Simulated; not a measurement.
Consider BeMo$_{3}$.

```
CELL_PARAMETERS angstrom
3.84670 0.00000 0.00000
0.00000 3.84670 0.00000
0.00000 0.00000 3.84670
ATOMIC_POSITIONS crystal
Be 0.00000 0.00000 0.00000
Mo 0.00000 0.50000 0.50000
Mo 0.50000 0.00000 0.50000
Mo 0.50000 0.50000 0.00000
```

Space group Pm-3m; started from the Cu3Au (L1_2)_221 prototype, which need not be the ambient phase; computed without spin polarisation.

These are results of an electronic-structure code, DFT PBE, scalar-relativistic, plane waves, PAW, not measurements.

**Predict the valence pseudo-density and electron localisation function between the atoms.**

Be–Mo (2.72 Å): ρ at the midpoint is about 0.24 e/Å³; the ELF is about 0.25 at the midpoint; no localised pair shows between them.

**Does the calculation give a band gap?**

It has no gap at the Fermi level at this level of theory.

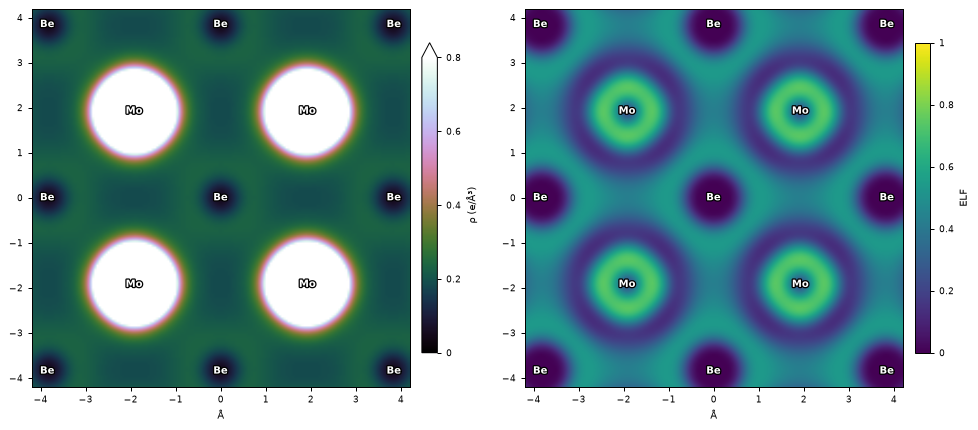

Computed valence pseudo-density and electron localisation function on the (010) plane of the conventional cell, in this order. 

The density is the valence pseudo-density of a PAW calculation; it isn't the true density close to the nuclei.

Timing: the PBE cell relaxation behind this (4 atoms in its input) took 15 s on one thread of Intel Xeon 6975P-C (Granite Rapids), with a peak memory of 0.44 GiB. The host was shared, so the time is rough. The program was a development build.
